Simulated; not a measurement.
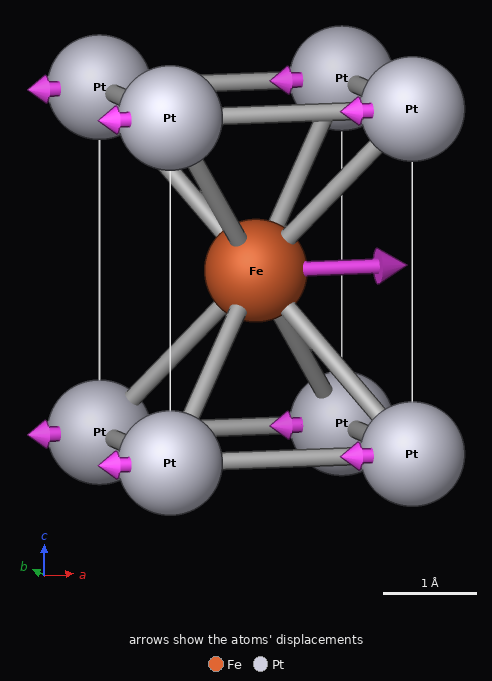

The lowest optical mode of solid FePt (a generated structure), space group P4/mmm (No. 123), at the zone centre. The pink arrows are the displacements of the atoms (eigenvector over the root of the mass), of arbitrary overall length and sign. The picture is a ball-and-stick view of the cell of the calculation, seen slightly off an axis.

These are results of an electronic-structure code, DFT PBE, scalar-relativistic, plane waves, PAW, not measurements.

Input
```yaml
crystal:
  lattice:
    - [2.7305417197, 0.0, 0.0]
    - [0.0, 2.7305417197, 0.0]
    - [0.0, 0.0, 3.7637626132]
  atoms:
    - { symbol: Fe, position: [0.5, 0.5, 0.5], spin: 3.29 }
    - { symbol: Pt, position: [0.0, 0.0, 0.0], spin: 0.42 }
basis:
  ecutwfc: 420
kpoints:
  mp_grid: { grid: [20, 20, 14] }
hamiltonian:
  xc: pbe
scf:
  occupations: { method: gaussian, width: 0.2 }
output:
  eigenvalues: true
  populations: true
magnetization:
  spin_polarized: true
phonons:
  method: dfpt
  eigenvectors: true
```

Command:
```bash
dft run input.yaml --threads 4 --pin off --max-ram 8192MiB --backend cpu --events-out ev --progress --plain --runs-dir out
```

The frequencies depend somewhat on the k-mesh and the smearing.

> Is the structure stable against all modes at this point?

Yes: this softest mode has a real frequency, and so have all others here. That speaks for this wave vector alone: the rest of the zone isn't judged here. This is the E_u mode (doubly degenerate; one member of the set is drawn) at 157 cm⁻¹, the lowest optical level, infrared-active by symmetry. The Fe sublattice moves against the Pt sublattice, along a; the kinetic energy is shared as Fe 78 %, Pt 22 %. In this calculation the crystal has no gap, so free carriers would screen its infrared response.

Timing: the PBE phonon run behind this took 4.6 min (wall time) on 4 threads of Intel Xeon at 2.5 GHz (Skylake/Cascade Lake), with a peak memory of 3 GiB. The host was shared, so the time is rough. The program was a development build.
